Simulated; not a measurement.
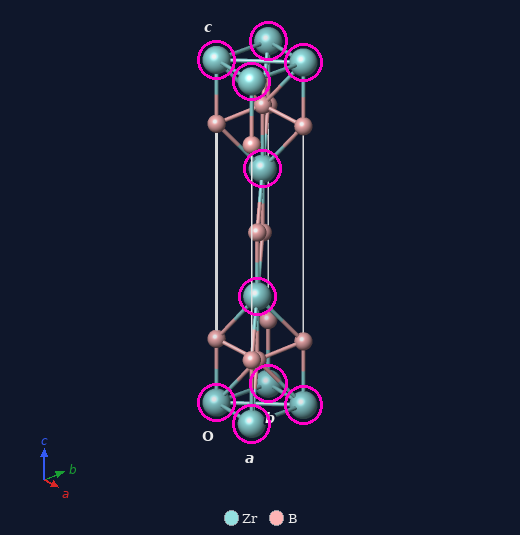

Crystal: ZrB2, the geometry relaxed with DFT PBE, scalar-relativistic, plane waves, PAW; the starting structure was generated, so it need not be a known form of this composition. One unit cell; the ringed atoms, with their copies on corners, edges and faces, form one crystallographic orbit. The drawing is computed from the coordinates (standard cell, symmetry found to 0.002 Å).

a = 3.126 Å, b = 3.126 Å, c = 12.728 Å, α = 90.00°, β = 90.00°, γ = 120.00°; space group R-3m (No. 166, hexagonal axes).

Which Wyckoff position do the ringed atoms fill?

Zr on 3a, site symmetry -3m: 36 operations a cell over 12 that keep the site give 3 atoms, with 0 free parameters.

List their coordinates.

(0, 0, 0); (2/3, 1/3, 1/3); (1/3, 2/3, 2/3).

Cost: the PBE cell relaxation behind this (3 atoms in its input) needed 4.2 min (wall time) on one thread (processor not recorded). The program was a development build.
